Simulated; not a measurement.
System: Se (space group P6/mmm).

Method: plane-wave DFT, scalar-relativistic PAW made under PBE with cores redone for the functional, no dispersion; the given relaxed cell is scaled uniformly, energy at zero smearing counts from the unscaled cell, pressure at the given Fermi-Dirac smearing is positive in compression. All runs: no spin polarisation.

- wave cutoff: 420 eV
- smearing width: 0.1 eV

Settings that differ: PBEsol: k mesh 9×9×11; RPBE: k mesh 9×9×10; BLYP: k mesh 9×9×9; V(given) differs: PBEsol 19.78 Å³/atom, RPBE 22.13 Å³/atom, BLYP 24.61 Å³/atom.

Predict the pressure against V/V(given), with one curve for each functional. The cases: PBEsol; RPBE; BLYP.

The fitted equilibrium volumes, smallest first, are PBEsol 19.73, RPBE 22.07, BLYP 24.52 Å³/atom. The fitted bulk moduli, smallest first, are BLYP 47.5, RPBE 59.2, PBEsol 82.1 GPa. For PBEsol, the pressure falls from 13.89 GPa at V/V(given) 0.88 to −7.13 GPa at 1.12, and changes sign near 1.00. For RPBE, the pressure falls from 10.03 GPa at V/V(given) 0.88 to −5.05 GPa at 1.12, and changes sign near 1.00. For BLYP, the pressure falls from 8.04 GPa at V/V(given) 0.88 to −4.05 GPa at 1.12, and changes sign near 1.00.

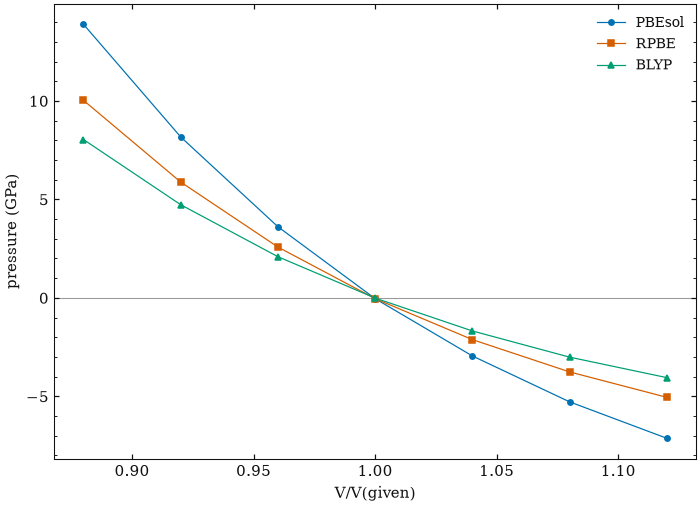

Wall time of the runs with 3 atoms in the input: BLYP equation of state (7 runs), 2.9 to 5.2 s each; PBEsol equation of state (7 runs), 2.9 to 6.2 s each; RPBE equation of state (7 runs), 3.6 to 6.7 s each. They ran on 2 threads (processor not recorded). Each time covers all that its run computed. The program was a development build.
